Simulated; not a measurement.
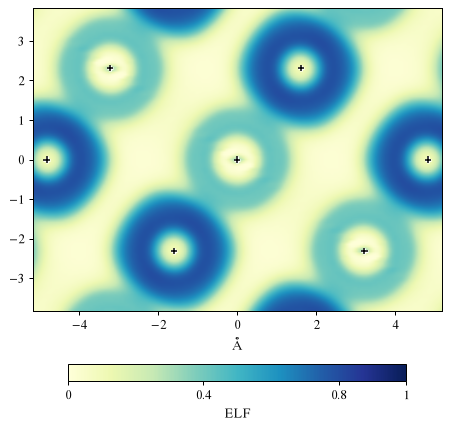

The ELF on a plane through atoms (crosses mark nuclei in the plane).

These are results of DFT, r2SCAN with spin-orbit coupling, plane waves, PAW, not measurements.

Candidates:
A. PbS, a = 4.06 Å, b = 4.06 Å, c = 10.77 Å, α = 90.00°, β = 90.00°, γ = 120.00°. Space group R-3m; started from the rocksalt prototype, which need not be the ambient phase; changed on purpose from its base cell (epitaxial 111 strain -4.0%).
B. GeSe, a = 4.01 Å, b = 4.01 Å, c = 9.65 Å, α = 90.00°, β = 90.00°, γ = 120.00°. Space group R-3m; started from the rocksalt prototype, which need not be the ambient phase; changed on purpose from its base cell (epitaxial 111 strain +1.0%).

### Which system is this?

Candidate B: GeSe on the (110) plane of the conventional cell, which holds Ge and Se. Ge–Se (2.82 Å): the ELF is about 0.50 at the midpoint.

Time and hardware: of two timed runs behind this (inputs of 2 atoms), the shorter took 13 s of wall time and the longer 29 s, on one NVIDIA H100 GPU, with 2 threads of AMD EPYC 7R13 (Zen 3). The hosts were shared, so the times are rough. The program was a development build.
